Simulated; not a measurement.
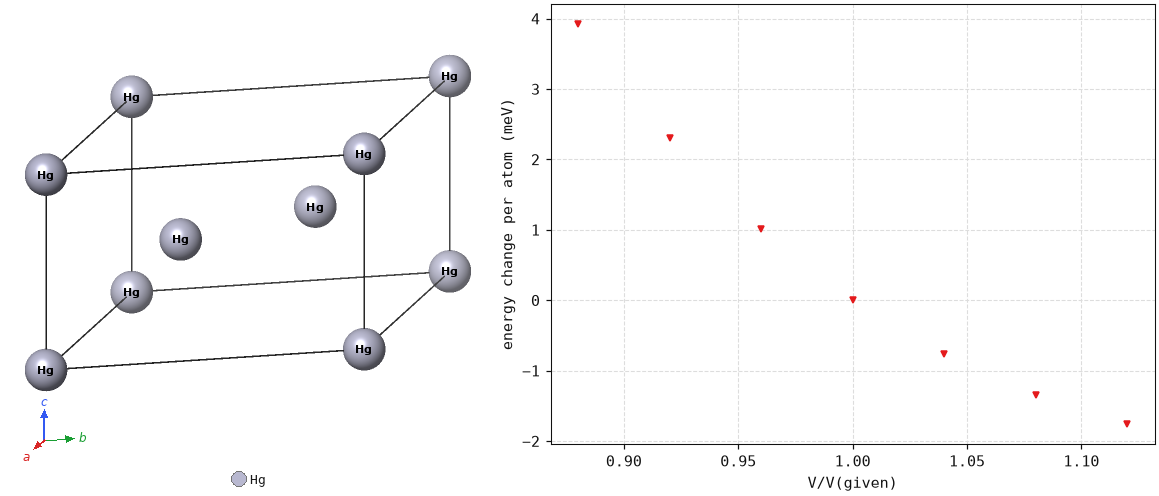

The plot gives the computed energy change per atom against V/V(given) for Hg, space group P6/mmm (No. 191). The conventional cell is drawn beside the plot.

Starting cell:
```
Hg
1.0
     8.71477    0.00000    0.00000
    -4.35739    7.54721    0.00000
     0.00000    0.00000    5.33319
Hg
3
Direct
  0.00000 0.00000 0.00000
  0.33333 0.66667 0.50000
  0.66667 0.33333 0.50000
```

Calculation: plane-wave DFT, scalar-relativistic PAW made under PBE with cores redone for the functional, no dispersion; the given relaxed cell is scaled uniformly, energy at zero smearing counts from the unscaled cell, pressure at the given Fermi-Dirac smearing is positive in compression. Level: revPBE, no spin polarisation.

| setting | value |
| --- | --- |
| wave cutoff | 420 eV |
| smearing width | 0.1 eV |
| k mesh | 5×5×7 |

V(given) is 116.93 Å³/atom.

From this curve and the settings, what does the calculation give for the pressure at the same points?

The pressure falls from 0.06 GPa at V/V(given) 0.88 to 0.01 GPa at 1.12.

```tsv
V/V(given)	pressure (GPa)
0.88	0.06
0.92	0.05
0.96	0.04
1.00	0.03
1.04	0.02
1.08	0.02
1.12	0.01
```

Caveats: no dispersion: the cell expands far past the measured one; the volumes run don't bracket the minimum of the energy, so any equilibrium value is extrapolated.

Time and hardware: 7 timed runs behind this (revPBE equation of state; inputs of 3 atoms) took 3.2 to 5.4 s of wall time each (median 3.8 s), on 2 threads of Arm Neoverse V2. The hosts were shared with other jobs. The program was a development build.
